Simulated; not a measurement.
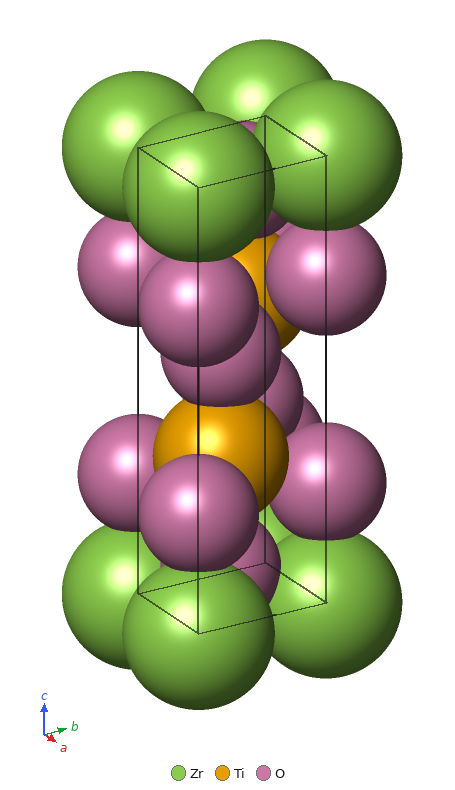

Crystal structure, space-filling style, seen slightly off an axis. One conventional unit cell is outlined, and atoms on its boundary appear in each equivalent place.

ZrTi$_{2}$O$_{6}$, space group P-3m1 (No. 164), a = 3.520 Å, b = 3.520 Å, c = 8.395 Å, α = 90.00°, β = 90.00°, γ = 120.00°. The structure comes from a structure type filled with these elements by a generator (whether the compound takes this form wasn't checked). Earlier steps of the study, as a rule a relaxation of our own, may have changed the cell and positions, so they can lie some per cent off the listed ones. It went into a calculation with the program.

This one geometry was computed with an electronic-structure code (DFT, plane waves, PAW) at three levels of theory: r2SCAN, PBE and PBE+U (U_eff = 4.00 eV on Ti d).

Q: Which level gives the highest pressure at this volume, and what does that say about its equilibrium volume?

A: Highest: PBE+U (U_eff = 4.00 eV on Ti d) (2.6 GPa), which points to the largest equilibrium volume. Lowest, with the smallest volume: r2SCAN (-5.2 GPa). Levels within 0.5 GPa of each other can't be told apart.

Q: How does the band gap change with the level of theory?

A: PBE: a gap of 1.57 eV, indirect; r2SCAN: a gap of 1.92 eV, indirect; PBE+U (U_eff = 4.00 eV on Ti d): a gap of 2.32 eV, indirect.

Q: Collect the results in a table.

A:
| level | cutoff (eV) | k-mesh of the run's cell | gap (eV) | pressure (GPa) |
| --- | --- | --- | --- | --- |
| r2SCAN | 500 | 12×12×4 | 1.92 | -5.2 |
| PBE | 420 | 12×12×4 | 1.57 | 0.0 |
| PBE+U (U_eff = 4.00 eV on Ti d) | 420 | 12×12×4 | 2.32 | 2.6 |

Gaps are taken on the k-mesh, the band path or extra points of each run.

Wall times with 9 atoms in the input: PBE single point, 4.9 min; PBE+U single point, 5.5 min; r2SCAN single point, 6.6 min. They ran on one thread of Intel Xeon at 2.5 GHz (Skylake/Cascade Lake). Launch command: `dft run input.yaml --threads 1 --pin off --max-ram 2560MiB --backend cpu --events-out ev --progress --plain --runs-dir out`. Each time covers all that its run computed. The hosts were shared with other jobs. The program was a development build.
